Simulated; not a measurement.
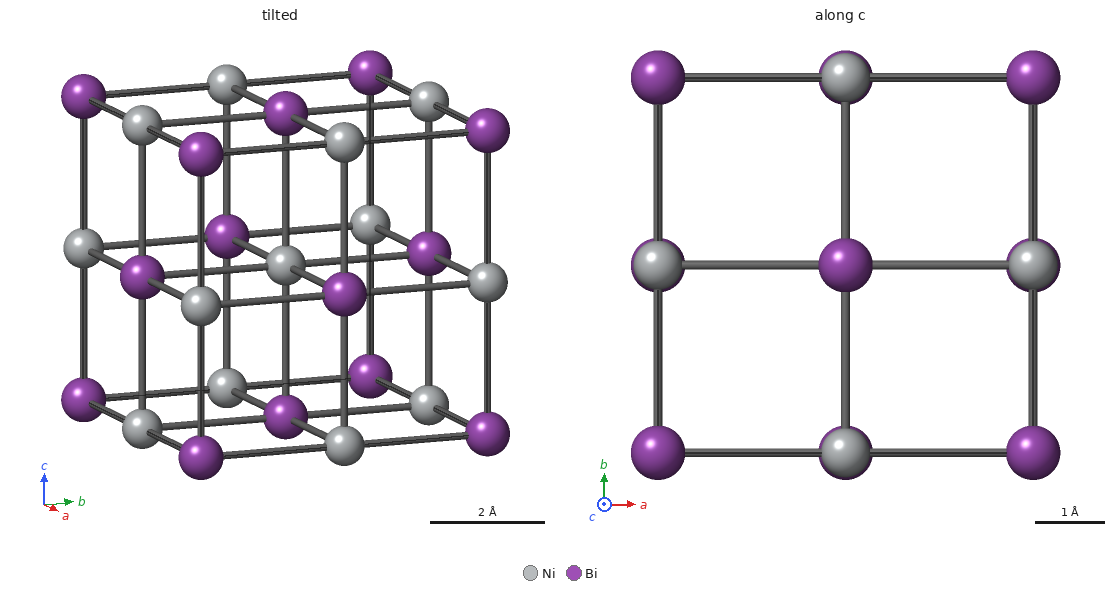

The crystal in a ball-and-stick representation, seen slightly off an axis and along the c axis. The lines enclose the conventional unit cell; boundary atoms appear with their images.

NiBi, rock salt (NaCl type), space group Fm-3m (No. 225), a = 5.464 Å, b = 5.464 Å, c = 5.464 Å, α = 90.00°, β = 90.00°, γ = 90.00°. It derives from a structure type filled with these elements by a generator (whether the compound takes this form wasn't checked). Earlier steps of the study, as a rule a relaxation of our own, may have changed the cell and positions, so they can lie some per cent off the listed ones. A calculation with the program used it as input.

This one geometry was computed with an electronic-structure code (DFT, plane waves, PAW) at five levels of theory: PBEsol, PBE with spin-orbit coupling, PBE, LDA and r2SCAN.

Question: Which level gives the highest pressure at this volume, and what does that say about its equilibrium volume?

Answer: Highest: PBE with spin-orbit coupling (0.2 GPa) and PBE (0.0 GPa), which points to the largest equilibrium volume. Lowest, with the smallest volume: LDA (-7.6 GPa). Levels within 0.5 GPa of each other can't be told apart.

Question: How does the band gap change with the level of theory?

Answer: All levels give a metal.

Question: Collect the results in a table.

Answer:
| level | cutoff (eV) | k-mesh of the run's cell | gap (eV) | pressure (GPa) | absolute moment (μB/atom) |
| --- | --- | --- | --- | --- | --- |
| PBEsol | 420 | 12×12×12 | metal | -4.7 | 0.00 |
| PBE with spin-orbit coupling | 420 | 12×12×12 | metal | 0.2 | 0.00 |
| PBE | 420 | 12×12×12 | metal | 0.0 | 0.00 |
| LDA | 420 | 12×12×12 | metal | -7.6 | 0.00 |
| r2SCAN | 500 | 12×12×12 | metal | -2.7 | 0.00 |

Gaps are taken on the k-mesh, the band path or extra points of each run.

Timing: 5 timed runs behind this (inputs of 2 atoms) took 3.4 to 76 s of wall time each (median 16 s), on 2 threads of Arm Neoverse V2. Of these: LDA single point, 3.4 s; PBEsol single point, 3.8 s; r2SCAN single point, 38 s; PBE single point with spin-orbit coupling, 76 s. Launch command: `dft run input.yaml --threads 2 --pin off --max-ram 2662MiB --backend cpu --events-out ev --progress --plain --runs-dir out`. Each time covers all that its run computed. The hosts were shared, so the times are rough. The program was a development build.
